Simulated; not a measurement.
# Two runs on InP

System: InP (P6₃mc, 4 atoms in the cell).
Method of the first run: DFT, r2SCAN, plane waves, PAW, no spin polarisation.

The structure was built on a prototype by a generator. The geometry comes from this level: r2SCAN. Text and figures count atoms from 1; the logs count them from 0 in places.

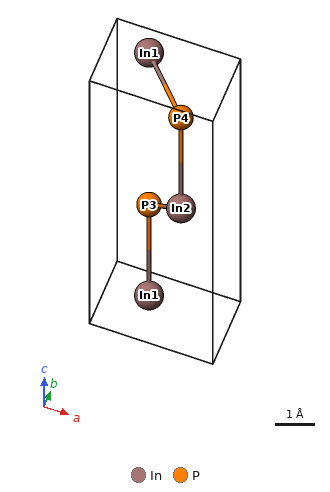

**Figure 1.** The structure as given in the input (ball-and-stick view of the cell of the calculation, seen at an oblique angle; atoms are numbered from 1 in the order of the input).

### The input, the first run
```yaml
crystal:
  lattice:
    - [4.1702585961, 0.0, 0.0]
    - [-2.0851292981, 3.6115498845, 0.0]
    - [0.0, 0.0, 6.8448796673]
  atoms:
    - { symbol: In, position: [0.3333333333, 0.6666666667, 0.0002475793] }
    - { symbol: In, position: [0.6666666667, 0.3333333333, 0.5002475793] }
    - { symbol: P, position: [0.3333333333, 0.6666666667, 0.3747524207] }
    - { symbol: P, position: [0.6666666667, 0.3333333333, 0.8747524207] }
kpoints:
  mp_grid: { grid: [12, 12, 4] }
  band_path:
    path:
      - [0.0, 0.0, 0.0]
      - [0.5, 0.0, 0.0]
      - [0.3333333333, 0.3333333333, 0.0]
      - [0.0, 0.0, 0.5]
      - [0.5, 0.0, 0.5]
      - [0.3333333333, 0.3333333333, 0.5]
    npoints: 1
hamiltonian:
  xc: r2scan
scf:
  occupations: { method: fixed }
  n_extra_bands: 5
output:
  forces: true
  stress: true
  eigenvalues: true
```

Command:
```bash
dft run input.yaml --threads 2 --pin off --max-ram 2764MiB --backend cpu --events-out ev --progress --plain --runs-dir out
```

Hardware: 2 threads of Intel Xeon @ 2.90GHz (Ice Lake), 16 GiB of memory available, shared host.

### Output, shortened to warnings, some set-up lines, iterations and results (the first run)
```
Basis set: ecut = 500 eV, 2623 PW (Γ), exchange–correlation on 128×128×200 points (64 copies of the dense FFT grid, shifted against one another)
Symmetry: 12 space group operations
k-points: 57 of 576 (time reversal used)
Initial density: superposition of atomic densities (neutral atoms: chi_scale 0, normalization atom), corrected by the library's trained network
[...]
SCF iter   1: F=—  HF=-12743.446144 eV  |F-HF|=—  |Δ(HF+E_count)|=         —  Δρ=6.76e-3  dr2=3.59e-2  dr2_τ=2.07e-2  ethr=1.77e-3  ⟨swp⟩=5.3  Hψ=5838  notcnv=0  defer=168
SCF iter   2: F=—  HF=-12743.458836 eV  |F-HF|=—  |Δ(HF+E_count)|=   1.27e-2  Δρ=2.47e-3  dr2=3.89e-3  dr2_τ=2.04e-4  ethr=9.97e-5  ⟨swp⟩=2.8  Hψ=2955  notcnv=0  defer=169
SCF iter   3: F=—  HF=-12743.459139 eV  |F-HF|=—  |Δ(HF+E_count)|=   3.03e-4  Δρ=9.01e-4  dr2=6.47e-4  dr2_τ=1.46e-5  ethr=1.08e-5  ⟨swp⟩=2.8  Hψ=2063  notcnv=0  defer=169
SCF iter   4: F=—  HF=-12743.459291 eV  |F-HF|=—  |Δ(HF+E_count)|=   1.51e-4  Δρ=1.07e-4  dr2=1.66e-5  dr2_τ=4.34e-7  ethr=1.80e-6  ⟨swp⟩=2.7  Hψ=1913  notcnv=0  defer=169
SCF iter   5: F=—  HF=-12743.459293 eV  |F-HF|=—  |Δ(HF+E_count)|=   2.94e-6  Δρ=2.61e-5  dr2=5.66e-7  dr2_τ=1.38e-8  ethr=4.62e-8  ⟨swp⟩=2.0  Hψ=2279  notcnv=0  defer=167
SCF iter   6: F=-12743.459293 eV  HF=-12743.459293 eV  |F-HF|=4.50e-9  |Δ(HF+E_count)|=   1.52e-8  Δρ=5.80e-6  dr2=4.59e-8  dr2_τ=3.01e-9  ethr=2.78e-10  ⟨swp⟩=12.4  Hψ=8400  …
SCF 1 converged in 6 iterations: F = -12743.459293 eV  dr2 = 4.59e-8
NSCF: frozen V_eff on 6 k-points
SCF converged after 6 iterations
Free energy (F): -12743.459293 eV
Harris-Foulkes:  -12743.459293 eV  (|F-HF|=4.50e-9)
Internal energy: -12743.459293 eV  (E = F + TS)
E sigma→0 (E₀):  -12743.459293 eV
Fermi energy:    6.563729 eV
--- Per-component energies (eV) ---
  E_band       = -132.150751
  E_kinetic    = 625.373201
  E_local      = -2832.953780  (includes V_loc(G=0)·N_el)
  E_nonlocal   = 803.069384
  E_hartree    = 1119.337469
  E_xc         = -517.494179
  E_vxc        = -341.752472  (∫ρ·V_xc dr)
  E_paw        = -9522.850075  (= ΣΔE_a)
  E_vpaw       = -644.962890  (= ΣTr[D̂ρ^β])
  E_aug_tail   = 0.000017  (compensation charges beyond the density's cutoff)
  E_vtau       = 20.406466  (kinetic-family band-sum trace: ∫τ·v_τ [+ j·A + Jᵃ·Aᵃ] dr)
  E_ewald      = -2419.690738
  E_core_change = 1.749407  (= ΣΔE_core)
  E_smearing   = -0.000000  (= −TS)
  E_closure    = 0.000000  (closes the sum)
  Σ components = -12743.459293   (vs F -12743.459293, Δ=0.00e0)
--- Forces (eV/Å), atoms counted from 1 ---
  atom   1  In     0.00000000     0.00000000    -0.00311011
  atom   2  In    -0.00000000    -0.00000000    -0.00311011
  atom   3  P      0.00000000     0.00000000     0.00309811
  atom   4  P     -0.00000000    -0.00000000     0.00309811
  max |Σ_I F_I| component: 2.40e-5 eV/Å
--- Stress (GPa, compression-positive) ---
       -0.048721       0.000000       0.000000
        0.000000      -0.048721      -0.000000
       -0.000000       0.000000       0.000615
  P = ⅓ Tr σ = -0.0323 GPa (-0.323 kbar)
```

The second run used a changed input.

### The two runs side by side

```tsv
quantity	the first run	the second run
outcome	converged	converged
free energy per atom (eV)	−3185.8648	−3176.9954
gap on the mesh (eV)	1.10	0.65
pressure (GPa)	−0.03	1.63
largest force (eV/Å)	0.003	0.004
SCF iterations	6	6
irreducible k-points	57	57
plane waves at Γ	2623	1985
wall time (shared host)	13 s	7.3 s
```

Which change of the input explains these differences?

The change (lines with − go, lines with + come):
```diff
-  xc: r2scan
+  xc: pbe
```

The total energies belong to different methods, so their difference says nothing on which is more stable or more accurate. The gap on the mesh goes from 1.10 to 0.65 eV. The pressure goes from −0.03 to 1.63 GPa. The functional changes from r2SCAN to PBE. The number of SCF iterations is the same. The default cutoff goes from 500 to 420 eV with the change. The plane waves at Γ go from 2623 to 1985. On the same kind of shared host the second run took about 0.58 times as long.

### Output, shortened to warnings, some set-up lines, iterations and results (the second run)
```
Basis set: ecut = 420 eV, 1985 PW (Γ), exchange–correlation on 60×60×96 points (8 copies of the dense FFT grid, shifted against one another)
Symmetry: 12 space group operations
k-points: 57 of 576 (time reversal used)
Initial density: superposition of atomic densities (neutral atoms: chi_scale 0, normalization atom), corrected by the library's trained network
[...]
SCF iter   1: F=—  HF=-12707.987675 eV  |F-HF|=—  |Δ(HF+E_count)|=         —  Δρ=1.86e-3  dr2=7.63e-3  ethr=1.77e-3  ⟨swp⟩=5.5  Hψ=5693  notcnv=0  defer=167
SCF iter   2: F=—  HF=-12707.981718 eV  |F-HF|=—  |Δ(HF+E_count)|=   5.96e-3  Δρ=9.11e-4  dr2=1.10e-3  ethr=2.12e-5  ⟨swp⟩=2.8  Hψ=2987  notcnv=0  defer=169
SCF iter   3: F=—  HF=-12707.981574 eV  |F-HF|=—  |Δ(HF+E_count)|=   1.44e-4  Δρ=2.87e-4  dr2=1.60e-4  ethr=3.07e-6  ⟨swp⟩=3.0  Hψ=2409  notcnv=0  defer=169
SCF iter   4: F=—  HF=-12707.981631 eV  |F-HF|=—  |Δ(HF+E_count)|=   5.71e-5  Δρ=1.33e-4  dr2=2.53e-5  ethr=4.44e-7  ⟨swp⟩=2.0  Hψ=1586  notcnv=0  defer=167
SCF iter   5: F=—  HF=-12707.981655 eV  |F-HF|=—  |Δ(HF+E_count)|=   2.37e-5  Δρ=2.38e-5  dr2=7.20e-7  ethr=7.02e-8  ⟨swp⟩=3.0  Hψ=2604  notcnv=0  defer=157
SCF iter   6: F=-12707.981656 eV  HF=-12707.981656 eV  |F-HF|=8.07e-8  |Δ(HF+E_count)|=   1.06e-6  Δρ=4.64e-6  dr2=2.81e-8  ethr=2.78e-10  ⟨swp⟩=13.2  Hψ=8663  notcnv=0
SCF 1 converged in 6 iterations: F = -12707.981656 eV  dr2 = 2.81e-8
NSCF: frozen V_eff on 6 k-points
SCF converged after 6 iterations
Free energy (F): -12707.981656 eV
Harris-Foulkes:  -12707.981656 eV  (|F-HF|=8.07e-8)
Internal energy: -12707.981656 eV  (E = F + TS)
E sigma→0 (E₀):  -12707.981656 eV
Fermi energy:    6.741089 eV
--- Per-component energies (eV) ---
  E_band       = -112.954691
  E_kinetic    = 626.088778
  E_local      = -2830.064400  (includes V_loc(G=0)·N_el)
  E_nonlocal   = 802.833907
  E_hartree    = 1116.010396
  E_xc         = -552.709269
  E_vxc        = -319.088828  (∫ρ·V_xc dr)
  E_paw        = -9450.450389  (= ΣΔE_a)
  E_vpaw       = -624.750689  (= ΣTr[D̂ρ^β])
  E_aug_tail   = 0.000058  (compensation charges beyond the density's cutoff)
  E_ewald      = -2419.690738
  E_smearing   = -0.000000  (= −TS)
  E_closure    = -0.000000  (closes the sum)
  Σ components = -12707.981656   (vs F -12707.981656, Δ=0.00e0)
--- Forces (eV/Å), atoms counted from 1 ---
  atom   1  In     0.00000000     0.00000000    -0.00377875
  atom   2  In    -0.00000000    -0.00000000    -0.00377875
  atom   3  P      0.00000000     0.00000000     0.00378154
  atom   4  P     -0.00000000    -0.00000000     0.00378154
  max |Σ_I F_I| component: 5.59e-6 eV/Å
--- Stress (GPa, compression-positive) ---
        1.621391       0.000000       0.000000
        0.000000       1.621391      -0.000000
        0.000000      -0.000000       1.650561
  P = ⅓ Tr σ = 1.6311 GPa (16.311 kbar)
```
